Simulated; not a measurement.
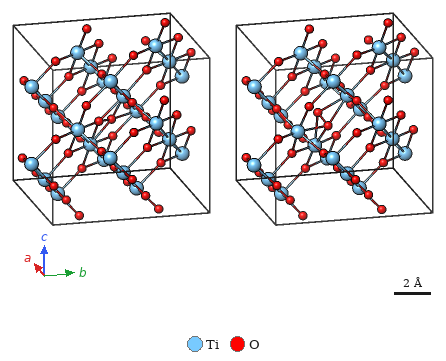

Two geometries of a defect cell of composition Ti24O49 (cell charge −2), drawn at one scale. One is the start of a relaxation, the other its converged end. A ball-and-stick model of the cell of the calculation, reduced to other axes (origin shifted), seen from a free direction. Lengths and directions refer to the drawn axes.

Level of theory: DFT, PBEsol, PAW, plane waves. Settings: plane-wave cutoff 420 eV; k-point mesh 1 × 1 × 1; mesh shifted by (0.25, 0.25, 0.25); collinear spin; atoms relaxed in a fixed cell; force threshold 0.03 eV/Å; at most 80 steps.

### Which one is relaxed?

The right one is the relaxed one. An O atom moves most: 1.11 Å along [3 −3 1]. Largest moves by element: O 1.11 Å, Ti 0.22 Å. The cell doesn't change. Among the contacts that change: O–Ti 2.245 → 3.252 Å, O–Ti 1.908 → 2.189 Å, O–Ti 1.791 → 2.006 Å, Ti–Ti 2.928 → 3.074 Å. Near contacts open, among them: O–Ti (2.25 → 3.25 Å). Among the angles between lasting bonds that change: Ti–O–O 168.1° → 98.7°, Ti–O–Ti 148.7° → 127.9°, Ti–O–Ti 129.6° → 113.0°. After 16 geometry steps the energy has fallen by 5.730 eV per cell of the calculation. The largest force component goes from 7.2 to 0.022 eV/Å.

Limits of the set-up: the cell is charged, on a uniform background, and energies carry no finite-size correction.

The run behind this (73 atoms in its input, 2 SCF iterations) took 61 s on one NVIDIA GB300 GPU, with 8 threads of Arm Neoverse V2. The command was `dft run in.yaml --threads 8 --pin off --max-ram 118750MiB --runs-dir r --events-out ev --progress --plain --backend cuda --devices 0,`. The host was shared, and the program was a development build.
